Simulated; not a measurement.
System: WO₃, space group Pm-3m (No. 221) (cell built by us, not taken from a database).

Structure:
```xyz
4
Lattice="3.8262 0.0000 0.0000 0.0000 3.8262 0.0000 0.0000 0.0000 3.8262" Properties=species:S:1:pos:R:3 pbc="T T T"
W     0.0000    0.0000    0.0000
O     1.9131    0.0000    0.0000
O     0.0000    0.0000    1.9131
O     0.0000    1.9131    0.0000
```

Calculation: plane-wave density functional theory, PAW datasets, Gaussian smearing 0.05 eV: equation of state, the given cell scaled in volume with shape and atoms relaxed at each volume (as far as symmetry leaves them free); third-order Birch-Murnaghan fit. Level: PBE, no spin polarisation.

- PAW set: soft_2
- wave cutoff: 420 eV
- k mesh: 8×8×8
- symmetry use: detected

V(given) is 14.00 Å³/atom.

What does the calculation give for the energy above the given cell and pressure against V/V(given)? The V/V(given) takes the values 0.945, 0.960, 0.980, 1.000, 1.020, 1.040, 1.070, 1.100.

A third-order Birch–Murnaghan fit gives V0 = 14.00 Å³/atom, B0 = 233 GPa and B′ = 4.6. The energy above the given cell is 34.19 meV/atom at V/V(given) 0.945 and 85.30 meV/atom at 1.100; the lowest computed point is at V/V(given) 1.000 (0.00 meV/atom). The pressure falls from 15.0 GPa at V/V(given) 0.945 to −17.9 GPa at 1.100, and changes sign near 1.000.

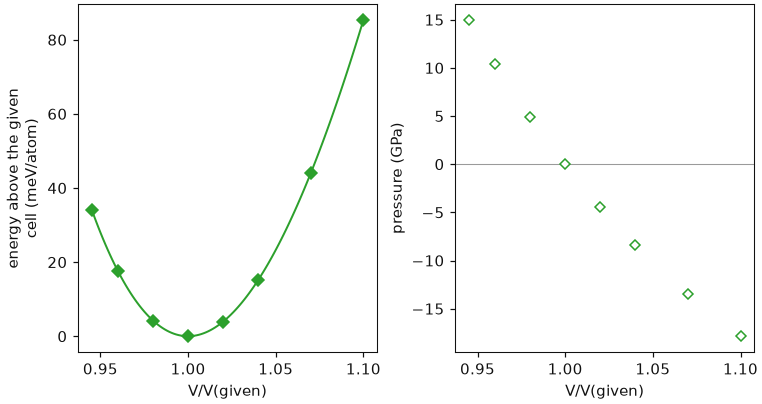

Limits of the calculation: a displaced or strained cell of this compound lies below its relaxed cell.

Run times: 8 of the runs behind this (PBE single point; inputs of 4 atoms) took 0.98 to 21 s of wall time each (median 1.1 s), on 2 threads of Arm Neoverse V2. Launch command: `dft run input.yaml --threads 2 --pin off --max-ram 2662MiB --backend cpu --events-out ev --progress --plain --runs-dir out`. The hosts were shared with other jobs. The program was a development build.
